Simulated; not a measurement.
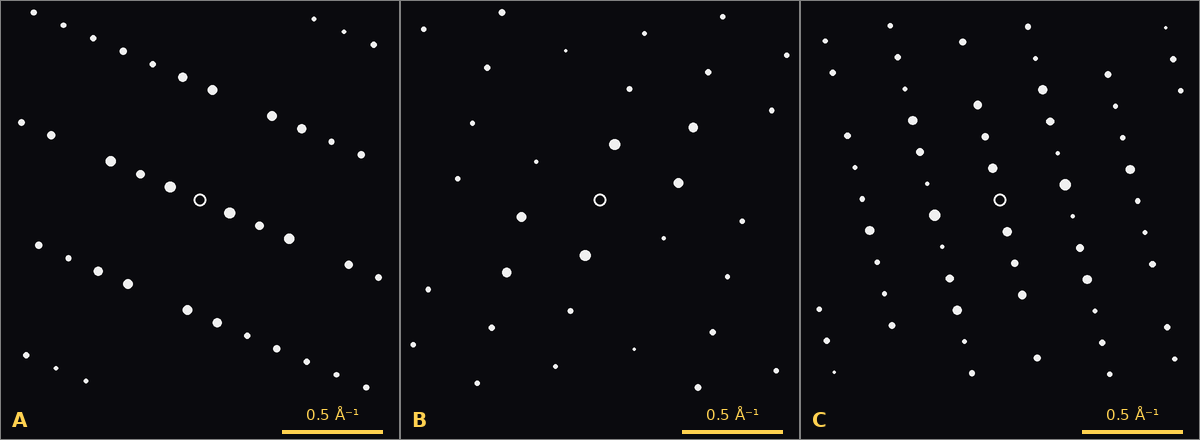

Computed electron diffraction patterns, 300 kV, single scattering only, B = 0.5 Å².

All three come from ThNF, space group P4/nmm (No. 129), a = 4.23 Å, c = 6.16 Å. Structure: the geometry relaxed at fixed volume with the program, DFT PBE, scalar-relativistic, plane waves, PAW; the starting structure was generated, so it need not be a known form of this composition.

```csv
atom,site,symmetry,x,y,z
Th,2c,4mm,0.5000,0.0000,0.1813
N,2a,-4m2,0.0000,0.0000,0.0000
F,2c,4mm,0.5000,0.0000,0.5628
```

Assign the zone axes [110], [210], [211] to A, B and C.

A is [210]: rectangular net of 0 0 1 at d = 6.16 Å and 1 -2 0 (itself extinct) at d = 1.89 Å, at 90.0°. B is [211]: oblique net of 0 1 -1 at d = 3.49 Å and -1 1 1 (weak) at d = 2.69 Å, at 73.9°. C is [110]: rectangular net of 0 0 1 at d = 6.16 Å and 1 -1 0 at d = 2.99 Å, at 90.0°.

Time and hardware: the PBE fixed-volume relaxation behind this (6 atoms in its input) took 16 s of wall time on 4 threads (processor not recorded). The program was a development build.
